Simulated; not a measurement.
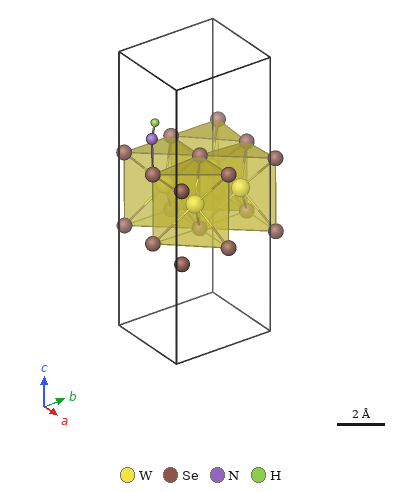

The starting structure (polyhedral view of the cell of the calculation, with the vacuum cut short, seen slightly off an axis; polyhedra are completed across the faces of the cell). An atom can appear more than once, as a periodic image.

Nudged elastic band of W4HSe8N (part 1 of 3)

The run: nudged elastic band of W4HSe8N (slab, 14 atoms in the cell). Method and program: DFT LDA, scalar-relativistic, plane waves, PAW, no spin polarisation.

It belongs to a series of runs on one base structure; here: band between the two ends.

## Input
```yaml
crystal:
  lattice:
    - [6.64, 0.0, 0.0]
    - [-3.32, 5.750409, 0.0]
    - [0.0, 0.0, 14.15]
  atoms:
    - { symbol: W, position: [0.01547659, -0.02883023, 0.17618397] }
    - { symbol: Se, position: [0.35990245, 0.1405921, 0.28571259] }
    - { symbol: Se, position: [0.35748874, 0.14298631, 0.06414809] }
    - { symbol: W, position: [0.02364132, 0.4767825, 0.17778786] }
    - { symbol: Se, position: [0.3578276, 0.64335034, 0.29379431] }
    - { symbol: Se, position: [0.35472012, 0.64191308, 0.06046791] }
    - { symbol: W, position: [0.52821686, -0.02771719, 0.17678395] }
    - { symbol: Se, position: [0.85712213, 0.14261874, 0.29379573] }
    - { symbol: Se, position: [0.85853577, 0.14573804, 0.06045205] }
    - { symbol: W, position: [0.52931418, 0.48498592, 0.17620523] }
    - { symbol: Se, position: [0.85719319, 0.6433212, 0.29402693] }
    - { symbol: Se, position: [0.85862587, 0.64180113, 0.05998851] }
    - { symbol: "N", position: [0.38686707, 0.11326012, 0.40584999] }
    - { symbol: H, position: [0.30808721, 0.19435995, 0.4394672] }
basis:
  ecutwfc: 420.0
kpoints:
  mp_grid: { grid: [2, 2, 1] }
hamiltonian:
  xc: lda
scf:
  occupations: { method: fermi_dirac, width: 0.05 }
  lower_state_search: "off"
neb:
  images: 5
  f_tol: 0.03
  initial_path: idpp
  max_iterations: 80
  final_atoms:
    - { symbol: W, position: [0.02821686, -0.02771719, 0.17678395] }
    - { symbol: Se, position: [0.35712213, 0.14261874, 0.29379573] }
    - { symbol: Se, position: [0.35853577, 0.14573804, 0.06045205] }
    - { symbol: W, position: [0.02931418, 0.48498592, 0.17620523] }
    - { symbol: Se, position: [0.35719319, 0.6433212, 0.29402693] }
    - { symbol: Se, position: [0.35862587, 0.64180113, 0.05998851] }
    - { symbol: W, position: [0.51547659, -0.02883023, 0.17618397] }
    - { symbol: Se, position: [0.85990245, 0.1405921, 0.28571259] }
    - { symbol: Se, position: [0.85748874, 0.14298631, 0.06414809] }
    - { symbol: W, position: [0.52364132, 0.4767825, 0.17778786] }
    - { symbol: Se, position: [0.8578276, 0.64335034, 0.29379431] }
    - { symbol: Se, position: [0.85472012, 0.64191308, 0.06046791] }
    - { symbol: "N", position: [0.88686707, 0.11326012, 0.40584999] }
    - { symbol: H, position: [0.80808721, 0.19435995, 0.4394672] }
  order_check: true
```

Command:
```bash
dft run input.yaml --threads 2 --pin off --max-ram 5120MiB --backend cpu --events-out ev --progress --plain --runs-dir out
```

## What the program printed
```
Warning: neb: disabling space-group detection — the band's intermediate images generally break the endpoint symmetry, so no spatial operation reduces the k-mesh or symmetrises the density, except that a semilocal band can use its path's symmetry ahead of convergence; time reversal is kept, so that k and −k are solved as one point where they differ and the mesh holds both, and exact exchange and, on two spinor components, a DFT+U term hold to it where the run has them: on two components no moment then forms, and a state that bears one, which a typed moment (crystal.atoms[].spin; refused beside efield: under a hybrid functional) reaches, can lie lower, under hf by electronvolts; crystal.symmetry.detect: false (a key that needs symmetry detection or time reversal refuses this as the deck is read) with time_reversal: false beside it drops time reversal too
Engine: dft, x86_64-unknown-linux-gnu
Pseudopotentials: kind: paw
Pseudopotential: W, paw, valence charge 14, recommended cutoff 420 eV (normal), W.paw
Pseudopotential: Se, paw, valence charge 16, recommended cutoff 420 eV (normal), Se.paw
Pseudopotential: N, paw, valence charge 5, recommended cutoff 420 eV (normal), N.paw
Pseudopotential: H, paw, valence charge 1, recommended cutoff 420 eV (normal), H.paw
Functional definition: SPW92
  exchange = slater_x
  correlation = pw_c
parallel-image band execution: 2 concurrent image workers
NEB image 0
Crystal: 14 atoms, lattice volume = 540.285 Å³
Basis set: ecut = 420 eV, 10511 PW (Γ)
Bands: 114, of which v1, the nominal top of the filled ones, is band 95 counted from 1 (94 counted from 0)
Symmetry: 1 space group operations
k-points: 4
Non-local potential: W, projectors of the file, l = 0: 3, l = 1: 2, l = 2: 2, l = 3: 1
Non-local potential: Se, projectors of the file, l = 0: 2, l = 1: 2, l = 2: 3, l = 3: 1
Non-local potential: N, projectors of the file, l = 0: 2, l = 1: 2, l = 2: 1
Non-local potential: H, projectors of the file, l = 0: 2, l = 1: 1
PAW form: soft (Blöchl's): semilocal exchange-correlation on the pseudo side does not see the compensation charge
PAW frozen core: W, regenerated for the run's functional, and the local potential with it (the file was generated under x = pbe(κ = 0.804, μ = 0.2195149727645171), c = pbe(β = 0.06672455060314922))
PAW frozen core: Se, regenerated for the run's functional, and the local potential with it (the file was generated under x = pbe(κ = 0.804, μ = 0.2195149727645171), c = pbe(β = 0.06672455060314922))
PAW frozen core: N, regenerated for the run's functional, and the local potential with it (the file was generated under x = pbe(κ = 0.804, μ = 0.2195149727645171), c = pbe(β = 0.06672455060314922))
PAW one-centre angular grid: W, 590 points (default); XC on 64 Gauss nodes
PAW one-centre angular grid: Se, 590 points (default); XC on 64 Gauss nodes
PAW one-centre angular grid: N, 110 points (default); XC on 64 Gauss nodes
PAW one-centre angular grid: H, 110 points (default); XC on 64 Gauss nodes
Initial density: superposition of atomic densities (neutral atoms: chi_scale 0, normalization atom), corrected by the library's trained network
Initial wavefunctions: pseudopotential atomic-orbital guess
Functional: x = slater, c = lda
SCF iter   1: F=—  HF=-83979.346414 eV  |F-HF|=—  |Δ(HF+E_count)|=         —  Δρ=6.03e-3  dr2=3.33e-1  ethr=1.77e-3  ⟨swp⟩=7.5  Hψ=1866  notcnv=0  defer=4
preconditioner: auto → Resta (q_TF=auto, 2.292 Å⁻¹)  ε∞=3.6  [insulator: Δε(μ)=1.825 eV  Ē_g=8.809 eV  σ=0.050 eV  W_gap=1.00  n_scr=112 (ndim 8)  ℏωp=14.1 eV  f_vac=0.522  D(μ)=0.00/eV (n_scr^D=0)  ε∞_Penn≈3.6  vacuum switching on, ρ_ref=5.6e-3 e/Å³]
SCF iter   2: F=—  HF=-83979.312343 eV  |F-HF|=—  |Δ(HF+E_count)|=   3.41e-2  Δρ=3.81e-3  dr2=1.14e-1  ethr=1.75e-4  ⟨swp⟩=3.0  Hψ=693  notcnv=0  defer=29
SCF iter   3: F=—  HF=-83979.299731 eV  |F-HF|=—  |Δ(HF+E_count)|=   1.26e-2  Δρ=2.07e-3  dr2=2.25e-2  ethr=6.03e-5  ⟨swp⟩=2.0  Hψ=598  notcnv=0  defer=29
SCF iter   4: F=—  HF=-83979.300019 eV  |F-HF|=—  |Δ(HF+E_count)|=   2.88e-4  Δρ=1.07e-3  dr2=1.58e-2  ethr=1.18e-5  ⟨swp⟩=2.0  Hψ=583  notcnv=0  defer=29
SCF iter   5: F=—  HF=-83979.298512 eV  |F-HF|=—  |Δ(HF+E_count)|=   1.51e-3  Δρ=2.28e-4  dr2=3.70e-4  ethr=8.32e-6  ⟨swp⟩=2.0  Hψ=542  notcnv=0  defer=29
SCF iter   6: F=—  HF=-83979.298577 eV  |F-HF|=—  |Δ(HF+E_count)|=   6.51e-5  Δρ=1.55e-4  dr2=3.45e-4  ethr=1.95e-7  ⟨swp⟩=3.0  Hψ=601  notcnv=0  defer=29
SCF iter   7: F=—  HF=-83979.298590 eV  |F-HF|=—  |Δ(HF+E_count)|=   1.28e-5  Δρ=5.61e-5  dr2=4.44e-5  ethr=1.81e-7  ⟨swp⟩=2.0  Hψ=538  notcnv=0  defer=29
SCF iter   8: F=—  HF=-83979.298562 eV  |F-HF|=—  |Δ(HF+E_count)|=   2.73e-5  Δρ=2.50e-5  dr2=5.61e-6  ethr=2.34e-8  ⟨swp⟩=2.0  Hψ=576  notcnv=0  defer=29
SCF iter   9: F=—  HF=-83979.298566 eV  |F-HF|=—  |Δ(HF+E_count)|=   3.12e-6  Δρ=1.69e-5  dr2=5.09e-6  ethr=2.95e-9  ⟨swp⟩=2.0  Hψ=583  notcnv=0  defer=29
SCF iter  10: F=—  HF=-83979.298565 eV  |F-HF|=—  |Δ(HF+E_count)|=   1.27e-7  Δρ=4.65e-6  dr2=2.35e-7  ethr=2.68e-9  ⟨swp⟩=2.0  Hψ=545  notcnv=0  defer=29
SCF iter  11: F=-83979.298566 eV  HF=-83979.298565 eV  |F-HF|=2.66e-8  |Δ(HF+E_count)|=   1.14e-7  Δρ=2.10e-6  dr2=3.75e-8  ethr=5.26e-11  ⟨swp⟩=5.0  Hψ=1585  notcnv=0
SCF 1 converged in 11 iterations: F = -83979.298566 eV  dr2 = 3.75e-8
  greatest PAW one-centre occupation: 1.000 electrons in one spin orbital (limit 2), on the W atom at site 3 (counted from 0), in its partial waves of l = 0
NSCF: frozen V_eff on 4 k-points
NEB image 6
SCF iter   1: F=—  HF=-83979.346358 eV  |F-HF|=—  |Δ(HF+E_count)|=         —  Δρ=6.02e-3  dr2=3.34e-1  ethr=1.77e-3  ⟨swp⟩=7.5  Hψ=1881  notcnv=0  defer=4
preconditioner: auto → Resta (q_TF=auto, 2.292 Å⁻¹)  ε∞=3.6  [insulator: Δε(μ)=1.825 eV  Ē_g=8.810 eV  σ=0.050 eV  W_gap=1.00  n_scr=112 (ndim 8)  ℏωp=14.1 eV  f_vac=0.522  D(μ)=0.00/eV (n_scr^D=0)  ε∞_Penn≈3.6  vacuum switching on, ρ_ref=5.6e-3 e/Å³]
SCF iter   2: F=—  HF=-83979.312279 eV  |F-HF|=—  |Δ(HF+E_count)|=   3.41e-2  Δρ=3.79e-3  dr2=1.13e-1  ethr=1.76e-4  ⟨swp⟩=3.0  Hψ=677  notcnv=0  defer=29
SCF iter   3: F=—  HF=-83979.299727 eV  |F-HF|=—  |Δ(HF+E_count)|=   1.26e-2  Δρ=2.07e-3  dr2=2.24e-2  ethr=5.97e-5  ⟨swp⟩=2.0  Hψ=598  notcnv=0  defer=29
SCF iter   4: F=—  HF=-83979.300045 eV  |F-HF|=—  |Δ(HF+E_count)|=   3.18e-4  Δρ=1.07e-3  dr2=1.59e-2  ethr=1.18e-5  ⟨swp⟩=2.2  Hψ=585  notcnv=0  defer=29
SCF iter   5: F=—  HF=-83979.298516 eV  |F-HF|=—  |Δ(HF+E_count)|=   1.53e-3  Δρ=2.28e-4  dr2=3.73e-4  ethr=8.39e-6  ⟨swp⟩=2.0  Hψ=542  notcnv=0  defer=29
SCF iter   6: F=—  HF=-83979.298585 eV  |F-HF|=—  |Δ(HF+E_count)|=   6.93e-5  Δρ=1.53e-4  dr2=3.31e-4  ethr=1.96e-7  ⟨swp⟩=3.0  Hψ=600  notcnv=0  defer=29
SCF iter   7: F=—  HF=-83979.298587 eV  |F-HF|=—  |Δ(HF+E_count)|=   1.60e-6  Δρ=5.53e-5  dr2=4.28e-5  ethr=1.74e-7  ⟨swp⟩=2.0  Hψ=538  notcnv=0  defer=29
SCF iter   8: F=—  HF=-83979.298562 eV  |F-HF|=—  |Δ(HF+E_count)|=   2.47e-5  Δρ=2.50e-5  dr2=5.64e-6  ethr=2.25e-8  ⟨swp⟩=2.0  Hψ=576  notcnv=0  defer=29
SCF iter   9: F=—  HF=-83979.298565 eV  |F-HF|=—  |Δ(HF+E_count)|=   3.03e-6  Δρ=1.62e-5  dr2=4.52e-6  ethr=2.97e-9  ⟨swp⟩=2.0  Hψ=583  notcnv=0  defer=29
SCF iter  10: F=—  HF=-83979.298565 eV  |F-HF|=—  |Δ(HF+E_count)|=   4.66e-8  Δρ=4.86e-6  dr2=2.66e-7  ethr=2.38e-9  ⟨swp⟩=2.0  Hψ=545  notcnv=0  defer=29
[...]
  greatest PAW one-centre occupation: 1.000 electrons in one spin orbital (limit 2), on the W atom at site 9 (counted from 0), in its partial waves of l = 0
NSCF: frozen V_eff on 4 k-points
NEB end point (image 0): max|allowed force component| = 1.176e-2 eV/Å (the criterion of neb.relax_end_points is 1.000e-2)
NEB end point (image 6): max|allowed force component| = 1.176e-2 eV/Å (the criterion of neb.relax_end_points is 1.000e-2)
NEB image 1
preconditioner: auto → Resta (q_TF=auto, 2.292 Å⁻¹)  ε∞=3.7  [insulator: Δε(μ)=0.981 eV  Ē_g=8.648 eV  σ=0.050 eV  W_gap=1.00  n_scr=112 (ndim 8)  ℏωp=14.1 eV  f_vac=0.519  D(μ)=0.00/eV (n_scr^D=0)  ε∞_Penn≈3.7  vacuum switching on, ρ_ref=5.4e-3 e/Å³]
NEB image 2
preconditioner: auto → LDOS  [insulator: Δε(μ)=0.204 eV  Ē_g=8.580 eV  σ=0.050 eV  W_gap=0.77  n_scr=112 (ndim 8)  ℏωp=14.1 eV  f_vac=0.518  D(μ)=3.23/eV (n_scr^D=4)  ε∞_Penn≈3.7  β→1.0]
NEB image 3
preconditioner: auto → LDOS  [insulator: Δε(μ)=0.167 eV  Ē_g=8.580 eV  σ=0.050 eV  W_gap=0.56  n_scr=112 (ndim 8)  ℏωp=14.1 eV  f_vac=0.518  D(μ)=9.06/eV (n_scr^D=48)  ε∞_Penn≈3.7  β→1.0]
NEB image 4
preconditioner: auto → Resta (q_TF=auto, 2.292 Å⁻¹)  ε∞=3.7  [insulator: Δε(μ)=0.402 eV  Ē_g=8.609 eV  σ=0.050 eV  W_gap=0.96  n_scr=112 (ndim 8)  ℏωp=14.1 eV  f_vac=0.518  D(μ)=0.57/eV (n_scr^D=0)  ε∞_Penn≈3.7  vacuum switching on, ρ_ref=5.4e-3 e/Å³]
preconditioner: auto → LDOS  [metal: Δε(μ)=0.084 eV  Ē_g=8.582 eV  σ=0.050 eV  W_gap=0.39  n_scr=112 (ndim 8)  ℏωp=14.1 eV  f_vac=0.518  D(μ)=10.83/eV (n_scr^D=56)  β→1.0]
NEB image 5
preconditioner: auto → Resta (q_TF=auto, 2.292 Å⁻¹)  ε∞=3.6  [insulator: Δε(μ)=1.209 eV  Ē_g=8.681 eV  σ=0.050 eV  W_gap=1.00  n_scr=112 (ndim 8)  ℏωp=14.1 eV  f_vac=0.518  D(μ)=0.00/eV (n_scr^D=0)  ε∞_Penn≈3.6  vacuum switching on, ρ_ref=5.5e-3 e/Å³]
NEB iter   1: max|band force component| = 4.089e0 eV/Å  barrier→ = 2.7471 eV  barrier← = 2.7471 eV  Δτ_max = 0.2000 Å  (88 SCF iters)
NEB image 1
Initial density: handed on by an earlier stage of this run
Initial wavefunctions: those handed on with the density
preconditioner: auto → Resta (q_TF=auto, 2.292 Å⁻¹)  ε∞=3.6  [insulator: Δε(μ)=1.284 eV  Ē_g=8.708 eV  σ=0.050 eV  W_gap=1.00  n_scr=112 (ndim 8)  ℏωp=14.1 eV  f_vac=0.518  D(μ)=0.00/eV (n_scr^D=0)  ε∞_Penn≈3.6  vacuum switching on, ρ_ref=5.5e-3 e/Å³]
NEB image 2
preconditioner: auto → LDOS  [insulator: Δε(μ)=0.209 eV  Ē_g=8.505 eV  σ=0.050 eV  W_gap=0.77  n_scr=112 (ndim 8)  ℏωp=14.1 eV  f_vac=0.514  D(μ)=2.85/eV (n_scr^D=4)  ε∞_Penn≈3.8  β→1.0]
NEB image 3
preconditioner: auto → LDOS  [metal: Δε(μ)=0.043 eV  Ē_g=8.456 eV  σ=0.050 eV  W_gap=0.20  n_scr=112 (ndim 8)  ℏωp=14.1 eV  f_vac=0.512  D(μ)=7.86/eV (n_scr^D=36)  β→1.0]
  greatest PAW one-centre occupation: 1.000 electrons in one spin orbital (limit 2), on the W atom at site 0 (counted from 0), in its partial waves of l = 0
NEB image 4
preconditioner: auto → LDOS  [insulator: Δε(μ)=0.372 eV  Ē_g=8.535 eV  σ=0.050 eV  W_gap=0.95  n_scr=112 (ndim 8)  ℏωp=14.1 eV  f_vac=0.514  D(μ)=0.80/eV (n_scr^D=2)  ε∞_Penn≈3.7  β→1.0]
NEB image 5
preconditioner: auto → Resta (q_TF=auto, 2.292 Å⁻¹)  ε∞=3.6  [insulator: Δε(μ)=1.190 eV  Ē_g=8.693 eV  σ=0.050 eV  W_gap=1.00  n_scr=112 (ndim 8)  ℏωp=14.1 eV  f_vac=0.517  D(μ)=0.00/eV (n_scr^D=0)  ε∞_Penn≈3.6  vacuum switching on, ρ_ref=5.5e-3 e/Å³]
NEB iter   2: max|band force component| = 2.562e0 eV/Å  barrier→ = 2.5311 eV  barrier← = 2.5311 eV  Δτ_max = 0.2000 Å  (65 SCF iters)
[... from here on the SCF iterations and repeated set-up lines of each step are left out, up to the last step ...]
NEB image 1
NEB image 2
NEB image 3
NEB image 4
NEB image 5
NEB iter   3: max|band force component| = 3.859e0 eV/Å  barrier→ = 2.0930 eV  barrier← = 2.0930 eV  Δτ_max = 0.1025 Å  (60 SCF iters)
NEB image 1
NEB image 2
NEB image 3
NEB image 4
NEB image 5
NEB iter   4: max|band force component| = 1.638e0 eV/Å  barrier→ = 1.8515 eV  barrier← = 1.8515 eV  Δτ_max = 0.2000 Å  (53 SCF iters)
NEB image 1
NEB image 2
NEB image 3
NEB image 4
NEB image 5
NEB iter   5: max|band force component| = 2.550e0 eV/Å  barrier→ = 1.3922 eV  barrier← = 1.3922 eV  Δτ_max = 0.1013 Å  (53 SCF iters)
NEB image 1
NEB image 2
NEB image 3
NEB image 4
NEB image 5
NEB iter   6: max|band force component| = 9.167e-1 eV/Å  barrier→ = 1.3112 eV  barrier← = 1.3112 eV  Δτ_max = 0.2000 Å  (51 SCF iters)
NEB image 1
NEB image 2
NEB image 3
NEB image 4
NEB image 5
NEB iter   7: max|band force component| = 4.811e-1 eV/Å  barrier→ = 1.2551 eV  barrier← = 1.2551 eV  CI = image 3  Δτ_max = 0.1983 Å  (52 SCF iters)
NEB image 1
NEB image 2
NEB image 3
NEB image 4
NEB image 5
NEB iter   8: max|band force component| = 4.116e-1 eV/Å  barrier→ = 1.1925 eV  barrier← = 1.1925 eV  CI = image 3  Δτ_max = 0.1215 Å  (51 SCF iters)
NEB image 1
NEB image 2
NEB image 3
NEB image 4
NEB image 5
NEB iter   9: max|band force component| = 3.733e-1 eV/Å  barrier→ = 1.1482 eV  barrier← = 1.1482 eV  CI = image 3  Δτ_max = 0.1154 Å  (51 SCF iters)
NEB image 1
NEB image 2
NEB image 3
NEB image 4
NEB image 5
NEB iter  10: max|band force component| = 2.551e-1 eV/Å  barrier→ = 1.1715 eV  barrier← = 1.1715 eV  CI = image 3  Δτ_max = 0.0533 Å  (49 SCF iters)
NEB image 1
NEB image 2
NEB image 3
NEB image 4
NEB image 5
NEB iter  11: max|band force component| = 1.536e-1 eV/Å  barrier→ = 1.1670 eV  barrier← = 1.1670 eV  CI = image 3  Δτ_max = 0.0918 Å  (41 SCF iters)
NEB image 1
NEB image 2
NEB image 3
NEB image 4
NEB image 5
NEB iter  12: max|band force component| = 5.389e-2 eV/Å  barrier→ = 1.1648 eV  barrier← = 1.1648 eV  CI = image 3  Δτ_max = 0.0247 Å  (44 SCF iters)
```

Timing: the LDA path search behind this (14 atoms in its input) needed 7.5 min of wall time on 2 threads of AMD EPYC 9R14 (Zen 4), with a peak memory of 1.8 GiB. The host was shared, so the time is rough. The program was a development build.
